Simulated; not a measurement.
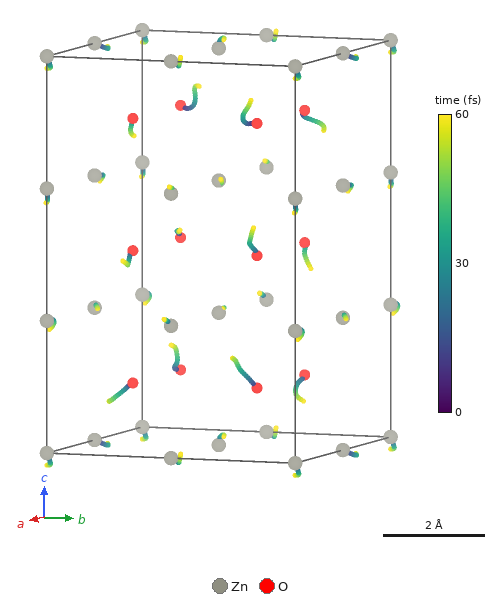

A Born-Oppenheimer molecular dynamics run of a 24-atom cell of ZnO (built on the CsCl type), 60 fs long. Dots mark each atom's position at evenly spaced times, coloured by time; spheres stand at the starting positions. Seen slightly off an axis in the simulation cell.

All numbers below come from DFT, PBE, plane waves, PAW. Settings: plane-wave cutoff 420 eV; k-point mesh 4 × 4 × 2; Fermi-Dirac smearing 0.086 eV; Langevin thermostat (NVT); set temperature 1000 K; time step 3 fs.

**Describe the motion.**

In the second half of the run the atoms are, in the root-mean-square, this far from where they began (common drift taken out): O 0.47 Å, Zn 0.21 Å. The potential energy sinks well below that of the force-free first frame, so the starting arrangement isn't stable at these settings: the atoms shift into a lower-energy one. Over the second half the temperature averages 1269 K (spread ±157 K). The temperature is still climbing (849 K in the second quarter, 1356 K in the last), so the run isn't equilibrated. The potential energy still changes at the end, so equilibrium isn't shown. The potential energy in the second half lies on average 44.3 meV per atom below the first frame.

The run took 6.4 min on 4 threads of Arm Neoverse V1 (shared host), peak memory 1.3 GiB.
